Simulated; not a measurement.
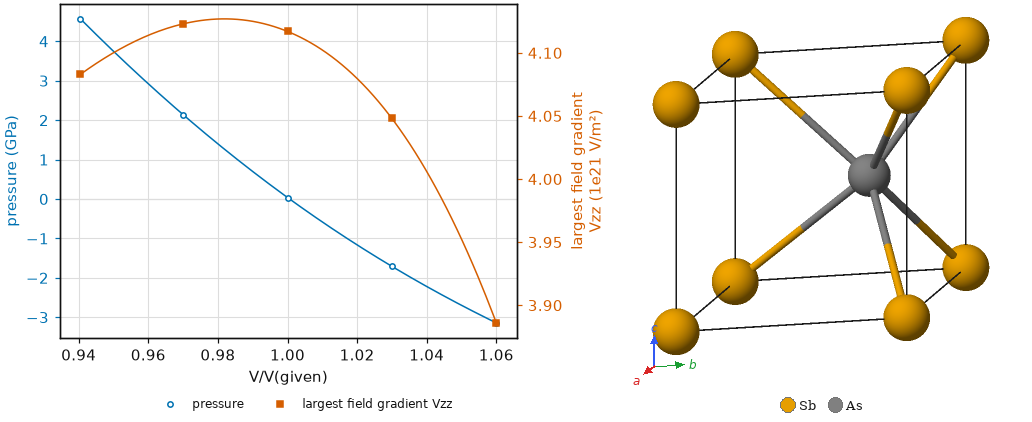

The picture above shows the pressure and largest field gradient Vzz against V/V(given) for SbAs, space group P-6m2 (No. 187) (cell built by us, not taken from a database). The conventional cell is drawn beside the plot.

Cell as given: a = 3.910 Å, b = 3.910 Å, c = 3.799 Å, α = 90.00°, β = 90.00°, γ = 120.00°; 2 atoms.

Method: periodic Kohn-Sham DFT of a crystal at fixed atoms, scaled to the stated factor times the given cell; pressure positive in compression. Level: PBE.

- method: frozen-core PAW
- relativity: scalar
- k mesh: 13×13×12
- occupations: Fermi–Dirac
- smearing width: 0.03 eV
- wave cutoff: 420 eV
- PAW set: soft_2

V(given) is 25.15 Å³/atom.

### What does the pressure do across the range?

It falls from 4.570 GPa at V/V(given) 0.941 to −3.143 GPa at 1.060, and changes sign near 1.001.

### How does the largest field gradient Vzz vary with V/V(given)?

It goes from 4.083 1e21 V/m² at V/V(given) 0.941 to 3.886 1e21 V/m² at 1.060, not monotonically, with a high of 4.123 1e21 V/m² at 0.970.

### What does the calculation give for the volume at zero pressure from a fit of the pressures?

25.2 Å³/atom.

### What does the calculation give for the bulk modulus from that fit?

63.8 GPa.

Limits of the calculation: field gradient without spin-orbit coupling on heavy atoms; no gap: field gradients move with the k mesh; no spin-orbit coupling on heavy atoms; shape and atomic fractions are frozen while scaling, which makes layered, chain and framework solids too stiff.

Timing: 5 timed runs behind this (inputs of 2 atoms) took 24 to 54 s of wall time each (median 32 s), on one thread of Arm Neoverse N1. Launch command: `dft run input.yaml --threads 1 --pin off --max-ram 2048MiB --backend cpu --events-out ev --progress --plain --runs-dir out`. The hosts were shared, so the times are rough. The program was a development build.
